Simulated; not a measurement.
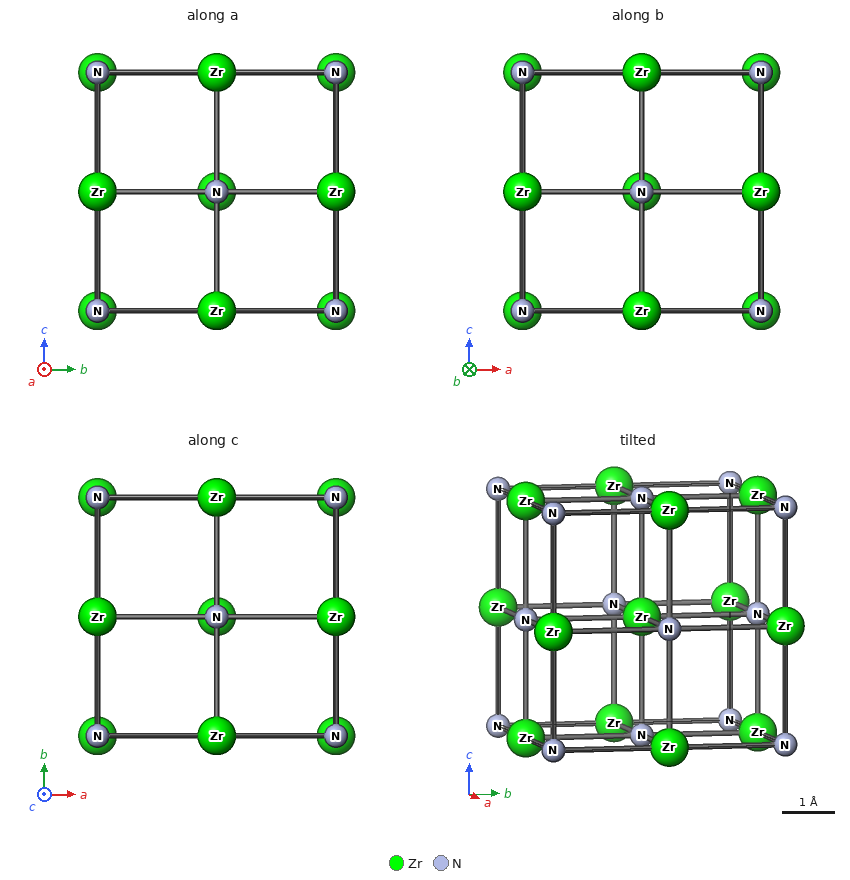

Ball-and-stick representation of a periodic structure, projected along the a axis, along the b axis, along the c axis and slightly off an axis. The wireframe shows the conventional unit cell.

Lattice parameters: a = 4.595 Å, b = 4.595 Å, c = 4.595 Å, α = 90.00°, β = 90.00°, γ = 90.00°.

**Give the structure in the form of a table of Wyckoff sites.**

Space group Fm-3m (No. 225).
| atom | site | x | y | z |
| --- | --- | --- | --- | --- |
| Zr | 4b | 0.5000 | 0.0000 | 0.0000 |
| N | 4a | 0.0000 | 0.0000 | 0.0000 |

Source of the structure: a structure type filled with these elements by a generator (whether the compound takes this form wasn't checked). What is shown is the relaxed result from the program, DFT PBE, scalar-relativistic, plane waves, PAW.

The PBE cell relaxation behind this (2 atoms in its input) took 11 s on one thread of Intel Xeon Platinum 8375C (Ice Lake), with a peak memory of 0.44 GiB. The host was shared, and the program was a development build.
